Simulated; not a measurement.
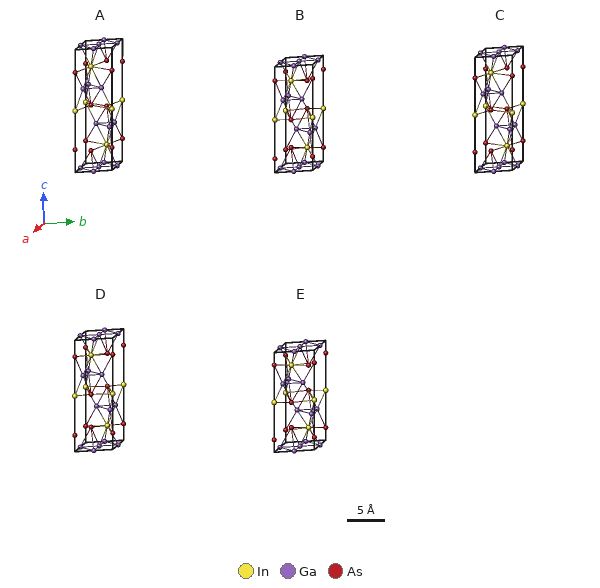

5 geometries from one relaxation of a crystal of InGa₃As₂ (a generated structure, set up in R-3m), in shuffled order. The picture is a ball-and-stick view of the conventional cell (3 times the calculation's cell), seen slightly off an axis. Lengths and directions refer to the drawn axes.

Method: DFT PBE, scalar-relativistic, plane waves, PAW. Set-up: plane-wave cutoff 420 eV; k-point mesh 12 × 12 × 12; occupations gaussian; smearing width 0.1 eV; no spin polarisation; cell and atoms relaxed; force threshold 0.01 eV/Å; at most 80 steps.

Put them in the order of the run, from the start to the converged end.

E, B, D, C, A. They are steps 0, 2, 6, 9, 18, at +0.602 eV per cell of the calculation, +0.364 eV per cell of the calculation, +0.235 eV per cell of the calculation, +43.3 meV per cell of the calculation relative to the last. The largest moves relative to the cell, 1.05 Å, are those of As atoms. Ga and In stay in place. The drawn cell changes as follows: a = b 5.705 → 5.233 Å (−8.3 %), c 14.185 → 17.467 Å (+23.1 %); the volume changes by +3.6 %. Some distances before and after: As–As 3.498 → 3.091 Å, Ga–In 2.881 → 3.280 Å, As–Ga 3.382 → 2.992 Å, As–In 3.346 → 3.039 Å. Among the angles between lasting bonds that change: Ga–In–Ga 120.7° → 133.0°, In–Ga–Ga 60.3° → 66.5°, In–Ga–Ga 119.7° → 113.5°. The space group stays R-3m (No. 166). After 16 accepted moves (18 points after the start) the energy has fallen by 0.602 eV per cell of the calculation. Largest force component: 0.021 eV/Å at the start, 0.00013 eV/Å at the end. Pressure: −1.39 GPa at the start and 0.00 GPa at the end. At 2 points the geometry stayed and the basis and grid were re-selected for the new cell (energy shift of 20.3 meV per cell of the calculation at most each time). Cost: 64 min on 1 thread of Intel(R) Xeon(R) Processor @ 2.50GHz (Skylake/Cascade Lake) (shared host), peak memory 1.1 GiB.
